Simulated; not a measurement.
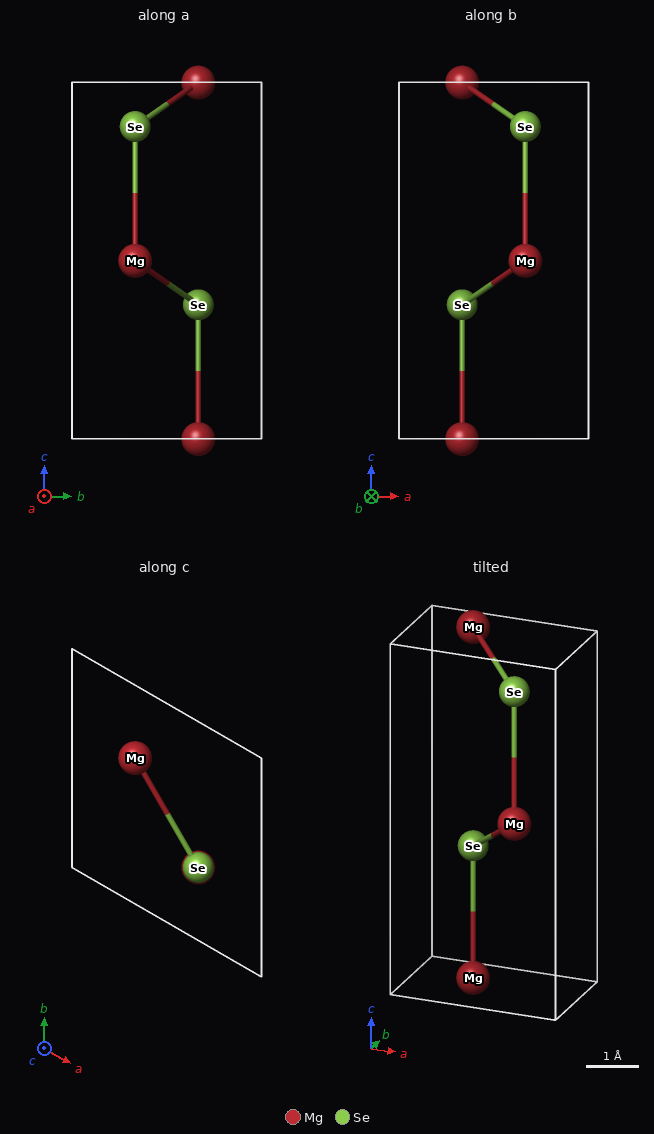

Ball-and-stick drawing of the structure, looking along the a axis, along the b axis, along the c axis and slightly off an axis. The lines enclose the conventional unit cell; boundary atoms appear with their images.

Lattice parameters: a = 4.2228 Å, b = 4.2228 Å, c = 6.8803 Å, α = 90.000°, β = 90.000°, γ = 120.000°.

From the views, write a CIF in P1 with every atom of the cell, with free fractional coordinates to two decimals.

```cif
data_structure
_symmetry_space_group_name_H-M 'P 1'
_symmetry_Int_Tables_number 1
_cell_length_a 4.2228
_cell_length_b 4.2228
_cell_length_c 6.8803
_cell_angle_alpha 90.000
_cell_angle_beta 90.000
_cell_angle_gamma 120.000
_cell_volume 106.25
loop_
_atom_site_label
_atom_site_type_symbol
_atom_site_fract_x
_atom_site_fract_y
_atom_site_fract_z
_atom_site_occupancy
Mg1 Mg 0.3333 0.6667 0.00 1
Mg2 Mg 0.6667 0.3333 0.50 1
Se1 Se 0.3333 0.6667 0.38 1
Se2 Se 0.6667 0.3333 0.88 1
```

The model was built from a structure type filled with these elements by a generator (whether the compound takes this form wasn't checked). The cell was then strained or its atoms displaced on purpose. It was run through an electronic-structure code as a DFT input.

The HSE06 single point behind this (4 atoms in its input) took 79 s of wall time on 4 threads of Arm Neoverse V2, with a peak memory of 2.5 GiB. The command was `dft run input.yaml --threads 4 --pin off --max-ram 4608MiB --backend cpu --events-out ev --progress --plain --runs-dir out`. The host was shared, so the time is rough. The program was a development build.
